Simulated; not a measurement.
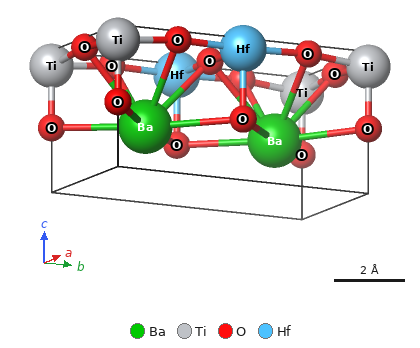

Fig. 1: The structure (ball-and-stick view of the cell of the calculation, seen at an oblique angle).

# Band-structure calculation of Ba2HfTiO6 (part 1 of 2)

The run: band-structure calculation of Ba2HfTiO6 (10 atoms in the cell). Method and program: DFT, PBE0, plane waves, PAW, no spin polarisation.

The structure was built on a prototype by a generator; it need not be a known phase. The geometry comes from this level: r2SCAN. Figures and captions count atoms from 1; the log counts them from 0 in places.

Input
```yaml
crystal:
  lattice:
    - [4.0993181181, 0.0, 0.0]
    - [0.0, 8.1116486618, 0.0]
    - [0.0, 0.0, 4.1576719712]
  atoms:
    - { symbol: Ba, position: [0.5, 0.241873341, 0.4183694649] }
    - { symbol: Ti, position: [0.0, 0.0, 0.8932429235] }
    - { symbol: O, position: [0.5, 0.0, 0.9323632143] }
    - { symbol: O, position: [0.0, 0.239959513, 0.938374981] }
    - { symbol: O, position: [0.0, 0.0, 0.4564523648] }
    - { symbol: Ba, position: [0.5, 0.758126659, 0.4183694649] }
    - { symbol: Hf, position: [0.0, 0.5, 0.9265278127] }
    - { symbol: O, position: [0.5, 0.5, 0.9285553608] }
    - { symbol: O, position: [0.0, 0.760040487, 0.938374981] }
    - { symbol: O, position: [0.0, 0.5, 0.429375452] }
kpoints:
  mp_grid: { grid: [4, 2, 4] }
  band_path:
    path:
      - [0.0, 0.0, 0.0]
      - [0.5, 0.0, 0.0]
      - [0.5, 0.5, 0.0]
      - [0.0, 0.5, 0.0]
      - [0.0, 0.0, 0.5]
      - [0.5, 0.0, 0.5]
      - [0.5, 0.5, 0.5]
      - [0.0, 0.5, 0.5]
      - [0.0, 0.151042, 0.0]
    npoints: 1
hamiltonian:
  xc: pbe0
scf:
  occupations: { method: fixed }
  n_extra_bands: 6
output:
  forces: true
  stress: true
  eigenvalues: true
```

The program's output
```
Warning: output.stress: scf.convergence.dr2_threshold = 1e-7 eV (the SCF's general default) is looser than the 1e-9 eV advised for a printed stress (1e-10 eV for each atom of the cell: 10). What an SCF threshold leaves in a stress goes as its square root, and in the free energy as the threshold itself, and one threshold admits the most on a small cell: of the crystals measured, under no hybrid functional and no lock of the moments, on runs that ended without the residual-converged pass, on stresses that held no estimate of that error, the worst erred by over 100 MPa in a component at 1e-7 eV an atom and by under 5 at 1e-10. Set scf.convergence.dr2_threshold to 1e-9 eV or tighter. The threshold is an SCF's pass mark: one that does not reach it within its budget of iterations ends unconverged, or closes short of it on a stop that the run arms, and scf.convergence.dr2_threshold's page says what that costs each kind of run
Warning: output.stress: scf.exx.energy_threshold = 1e-6 eV is looser than the 1e-7 eV advised for a stress under a hybrid functional (1e-8 eV for each atom of the cell: 10). Every SCF of the exchange loop can meet its threshold on dr2 while the loop round them stops early: no threshold on dr2 bounds what that leaves in the stress. Set scf.exx.energy_threshold to 1e-7 eV or tighter. The threshold is the loop's pass mark: a loop that does not reach it within its budget of cycles ends unconverged, and scf.exx.energy_threshold's page has the law
scf.n_extra_bands = 6 over 47 filled bands (N_el = 94.0): the run solves 53 bands
Engine: dft, x86_64-unknown-linux-gnu
Pseudopotentials: kind: paw
Pseudopotential: Ba, paw, valence charge 10, recommended cutoff 420 eV (normal), Ba.paw
Pseudopotential: Ti, paw, valence charge 12, recommended cutoff 420 eV (normal), Ti.paw
Pseudopotential: O, paw, valence charge 6, recommended cutoff 420 eV (normal), O.paw
Pseudopotential: Hf, paw, valence charge 26, recommended cutoff 420 eV (normal), Hf.paw
Functional definition: PBE0
  parameter a = 0.25
  parameter kappa = 0.804
  parameter beta = 0.06672455060314922
  exchange = (1 - a)*pbe_x(kappa = kappa, mu = beta*pi^2/3) + a*exact_x
  correlation = pbe_c(beta = beta)
davidson cushion auto → on  (no smearing: the cushion is to keep the highest requested band from converging to the state above it; pin scf.eigensolver.cushion to override)
Crystal: 10 atoms, lattice volume = 138.252 Å³
Basis set: ecut = 420 eV, 2707 PW (Γ), exchange–correlation on 60×120×60 points (8 copies of the dense FFT grid, shifted against one another)
Bands: 53, of which v1, the nominal top of the filled ones, is band 47 counted from 1 (46 counted from 0)
Symmetry: 4 space group operations
Space group: Pmm2 (ITA 25), of the structure as read, at distance tolerance 5.2e-5 Å
k-points: 18 of 32 (time reversal used)
Non-local potential: Ba, projectors of the file, l = 0: 3, l = 1: 2, l = 2: 2, l = 3: 2
Non-local potential: Ti, projectors of the file, l = 0: 3, l = 1: 2, l = 2: 3, l = 3: 1
Non-local potential: O, projectors of the file, l = 0: 2, l = 1: 2, l = 2: 1
Non-local potential: Hf, projectors of the file, l = 0: 3, l = 1: 2, l = 2: 2, l = 3: 3
PAW form: soft (Blöchl's): semilocal exchange-correlation on the pseudo side does not see the compensation charge
PAW frozen core: Ba, regenerated for the run's functional, and the local potential with it (the file was generated under x = pbe(κ = 0.804, μ = 0.2195149727645171), c = pbe(β = 0.06672455060314922))
PAW frozen core: Ti, regenerated for the run's functional, and the local potential with it (the file was generated under x = pbe(κ = 0.804, μ = 0.2195149727645171), c = pbe(β = 0.06672455060314922))
PAW frozen core: O, regenerated for the run's functional, and the local potential with it (the file was generated under x = pbe(κ = 0.804, μ = 0.2195149727645171), c = pbe(β = 0.06672455060314922))
PAW frozen core: Hf, regenerated for the run's functional, and the local potential with it (the file was generated under x = pbe(κ = 0.804, μ = 0.2195149727645171), c = pbe(β = 0.06672455060314922))
PAW one-centre angular grid: Ba, 194 points (default); XC on 64 Gauss nodes
PAW one-centre angular grid: Ti, 590 points (default); XC on 64 Gauss nodes
PAW one-centre angular grid: O, 110 points (default); XC on 64 Gauss nodes
PAW one-centre angular grid: Hf, 590 points (default); XC on 64 Gauss nodes
Initial density: superposition of atomic densities (neutral atoms: chi_scale 0, normalization atom), corrected by the library's trained network
Initial wavefunctions: pseudopotential atomic-orbital guess
Functional: x = pbe(κ = 0.804, μ = 0.2195149727645171), c = pbe(β = 0.06672455060314922), warm-up for x = 0.75 pbe(κ = 0.804, μ = 0.2195149727645171) + 0.25 exact, c = pbe(β = 0.06672455060314922)
SCF iter   1: F=—  HF=-33541.927698 eV  |F-HF|=—  |Δ(HF+E_count)|=         —  Δρ=1.84e-3  dr2=4.42e-3  ethr=1.77e-3  ⟨swp⟩=10.1  Hψ=4653  notcnv=1
preconditioner: auto → none  [insulator: Δε(μ)=2.513 eV  Ē_g=12.485 eV  n_scr=38 (ndim 8)  ℏωp=27.9 eV  f_vac=0.002]
SCF iter   2: F=—  HF=-33541.944673 eV  |F-HF|=—  |Δ(HF+E_count)|=   1.70e-2  Δρ=2.66e-3  dr2=1.09e-2  ethr=4.70e-6  ⟨swp⟩=9.5  Hψ=4789  notcnv=0  defer=8
SCF iter   3: F=—  HF=-33541.942923 eV  |F-HF|=—  |Δ(HF+E_count)|=   1.75e-3  Δρ=7.20e-4  dr2=7.49e-4  ethr=4.70e-6  ⟨swp⟩=4.8  Hψ=2636  notcnv=0  defer=2
SCF iter   4: F=-33541.942845 eV  HF=-33541.943034 eV  |F-HF|=1.88e-4  |Δ(HF+E_count)|=   1.11e-4  Δρ=4.60e-4  dr2=2.57e-4  ethr=7.96e-7  ⟨swp⟩=4.9  Hψ=2868  notcnv=0  defer=2
SCF 1 stopped early in 4 iterations: F = -33541.942845 eV  dr2 = 2.57e-4
  greatest PAW one-centre occupation: 0.999 electrons in one spin orbital (limit 2), on the Ti atom at site 1 (counted from 0), in its partial waves of l = 0
Initial density: handed on by an earlier stage of this run
Initial wavefunctions: those handed on with the density
Functional: x = 0.75 pbe(κ = 0.804, μ = 0.2195149727645171) + 0.25 exact, c = pbe(β = 0.06672455060314922)
Exchange kernel: α = 0.2500, full range, Wigner–Seitz truncation, v(0) = 9235.6659 eV·Å³, q-mesh 4×2×4, nearest image of the exchange supercell L = 16.22 Å, pair-density grid 20×40×20, without the augmentation charges, whose exchange is taken in its separable form by FFT convolution over the k-point mesh (sized by the pseudopotential files, 30×60×30 at the most), smooth part of the exact exchange by density-matrix convolution in up to 4.25 GiB of GPU memory as planned if the GPU has room (build and FFT work areas not counted)
Frozen-core exchange: fock
SCF iter   1: F=—  HF=-33547.252644 eV  |F-HF|=—  |Δ(HF+E_count)|=         —  Δρ=1.88e-2  dr2=7.60e-1  ethr=2.74e-6  ⟨swp⟩=9.1  Hψ=5728  notcnv=0
preconditioner: auto → none  [insulator: Δε(μ)=5.454 eV  Ē_g=16.355 eV  n_scr=38 (ndim 8)  ℏωp=27.9 eV  f_vac=0.002]
SCF iter   2: F=—  HF=-33547.140275 eV  |F-HF|=—  |Δ(HF+E_count)|=   1.12e-1  Δρ=1.94e-2  dr2=6.34e-1  ethr=2.74e-6  ⟨swp⟩=8.6  Hψ=4999  notcnv=0  defer=1
SCF iter   3: F=—  HF=-33547.014279 eV  |F-HF|=—  |Δ(HF+E_count)|=   1.26e-1  Δρ=3.80e-3  dr2=3.06e-2  ethr=2.74e-6  ⟨swp⟩=7.8  Hψ=4276  notcnv=0  defer=3
SCF iter   4: F=—  HF=-33547.082466 eV  |F-HF|=—  |Δ(HF+E_count)|=   6.82e-2  Δρ=3.30e-3  dr2=2.17e-2  ethr=2.74e-6  ⟨swp⟩=5.0  Hψ=3727  notcnv=0
SCF iter   5: F=—  HF=-33547.076245 eV  |F-HF|=—  |Δ(HF+E_count)|=   6.22e-3  Δρ=8.22e-4  dr2=5.11e-4  ethr=2.74e-6  ⟨swp⟩=4.8  Hψ=3114  notcnv=0
SCF iter   6: F=—  HF=-33547.077840 eV  |F-HF|=—  |Δ(HF+E_count)|=   1.60e-3  Δρ=6.36e-4  dr2=4.60e-4  ethr=3.72e-7  ⟨swp⟩=4.6  Hψ=3148  notcnv=0
iter 7 solved again at ethr=1.49e-8 eV; its pass at ethr=3.72e-7 eV (dr2=1.40e-5 eV) is discarded
SCF iter   7: F=-33547.077709 eV  HF=-33547.077716 eV  |F-HF|=7.41e-6  |Δ(HF+E_count)|=   1.24e-4  Δρ=1.31e-4  dr2=2.33e-5  ethr=1.49e-8  ⟨swp⟩=4.7  Hψ=4916  notcnv=0  defer=1
SCF 2 stopped early in 7 iterations: F = -33547.077709 eV  dr2 = 2.33e-5
  Residual-converged pass: ⟨swp⟩=4.1  Hψ=3463  notcnv=0  max |occ|·‖R‖ = 6.1e-6 eV (tolerance 6.7e-6 eV)  dr2=2.32e-5  dr2_onsite=5.27e-6  max |Δocc| = 0.0e0
  greatest PAW one-centre occupation: 1.003 electrons in one spin orbital (limit 2), on the Hf atom at site 6 (counted from 0), in its partial waves of l = 0
hybrid outer 1: dexx = +8.078e-2 eV, tail = 1.32e-3 eV
Exchange kernel: α = 0.2500, full range, Wigner–Seitz truncation, v(0) = 9235.6659 eV·Å³, q-mesh 4×2×4, nearest image of the exchange supercell L = 16.22 Å, pair-density grid 20×40×20, without the augmentation charges, whose exchange is taken in its separable form by FFT convolution over the k-point mesh (sized by the pseudopotential files, 30×60×30 at the most), smooth part of the exact exchange by density-matrix convolution in up to 4.25 GiB of GPU memory as planned if the GPU has room (build and FFT work areas not counted)
Frozen-core exchange: fock
SCF iter   1: F=—  HF=-33547.076391 eV  |F-HF|=—  |Δ(HF+E_count)|=         —  Δρ=1.19e-4  dr2=1.23e-5  ethr=7.02e-6  ⟨swp⟩=2.4  Hψ=2113  notcnv=0
preconditioner: auto → none  [insulator: Δε(μ)=4.713 eV  Ē_g=15.741 eV  n_scr=38 (ndim 8)  ℏωp=27.9 eV  f_vac=0.003]
SCF iter   2: F=—  HF=-33547.076403 eV  |F-HF|=—  |Δ(HF+E_count)|=   1.25e-5  Δρ=5.44e-5  dr2=1.81e-6  ethr=1.23e-8  ⟨swp⟩=5.5  Hψ=3813  notcnv=0  defer=1
SCF iter   3: F=—  HF=-33547.076403 eV  |F-HF|=—  |Δ(HF+E_count)|=   2.72e-7  Δρ=2.37e-5  dr2=3.76e-7  ethr=1.61e-9  ⟨swp⟩=3.4  Hψ=2529  notcnv=0
SCF iter   4: F=—  HF=-33547.076404 eV  |F-HF|=—  |Δ(HF+E_count)|=   1.04e-6  Δρ=1.49e-5  dr2=2.54e-7  ethr=2.73e-10  ⟨swp⟩=6.3  Hψ=3060  notcnv=0  defer=7
SCF iter   5: F=—  HF=-33547.076404 eV  |F-HF|=—  |Δ(HF+E_count)|=   2.24e-8  Δρ=1.07e-5  dr2=1.46e-7  ethr=2.64e-10  ⟨swp⟩=4.0  Hψ=2672  notcnv=0
SCF iter   6: F=—  HF=-33547.076404 eV  |F-HF|=—  |Δ(HF+E_count)|=   3.60e-8  Δρ=2.94e-6  dr2=1.01e-8  ethr=1.48e-10  ⟨swp⟩=3.0  Hψ=2299  notcnv=0
SCF iter   7: F=-33547.076404 eV  HF=-33547.076404 eV  |F-HF|=1.85e-9  |Δ(HF+E_count)|=   1.42e-8  Δρ=1.44e-6  dr2=2.31e-9  ethr=9.28e-12  ⟨swp⟩=6.8  Hψ=3088  notcnv=0  defer=26
SCF 3 converged in 7 iterations: F = -33547.076404 eV  dr2 = 2.31e-9
  Residual-converged pass: ⟨swp⟩=3.1  Hψ=2709  notcnv=0  max |occ|·‖R‖ = 9.5e-7 eV (tolerance 9.9e-7 eV)  dr2=2.30e-9  dr2_onsite=2.45e-10  max |Δocc| = 0.0e0
hybrid outer 2: dexx = +6.359e-6 eV, tail = 3.14e-7 eV, Δε = 1.33e-2 eV (about 5.21e-4 eV left of the loop's levels), ΔF = 1.82e-2 eV/Å (tail 3.34e-3)
Exchange kernel: α = 0.2500, full range, Wigner–Seitz truncation, v(0) = 9235.6659 eV·Å³, q-mesh 4×2×4, nearest image of the exchange supercell L = 16.22 Å, pair-density grid 20×40×20, without the augmentation charges, whose exchange is taken in its separable form by FFT convolution over the k-point mesh (sized by the pseudopotential files, 30×60×30 at the most), smooth part of the exact exchange by density-matrix convolution in up to 4.25 GiB of GPU memory as planned if the GPU has room (build and FFT work areas not counted)
Frozen-core exchange: fock
SCF iter   1: F=—  HF=-33547.076404 eV  |F-HF|=—  |Δ(HF+E_count)|=         —  Δρ=3.76e-6  dr2=1.65e-8  ethr=1.67e-9  ⟨swp⟩=6.6  Hψ=2294  notcnv=0
preconditioner: auto → none  [insulator: Δε(μ)=4.711 eV  Ē_g=15.740 eV  n_scr=38 (ndim 8)  ℏωp=27.9 eV  f_vac=0.003]
SCF iter   2: F=-33547.076404 eV  HF=-33547.076404 eV  |F-HF|=8.00e-10  |Δ(HF+E_count)|=   1.22e-9  Δρ=1.31e-6  dr2=2.03e-9  ethr=1.25e-11  ⟨swp⟩=5.0  Hψ=3221  notcnv=0
SCF 4 converged in 2 iterations: F = -33547.076404 eV  dr2 = 2.03e-9
  Residual-converged pass: ⟨swp⟩=3.3  Hψ=2341  notcnv=0  max |occ|·‖R‖ = 1.4e-6 eV (tolerance 1.4e-6 eV)  dr2=2.05e-9  dr2_onsite=2.28e-10  max |Δocc| = 0.0e0
```

Timing: the PBE0 single point behind this (10 atoms in its input) took 60 s of wall time on one NVIDIA H100 GPU, with 2 threads of AMD EPYC 7R13 (Zen 3). The host was shared, and the program was a development build.
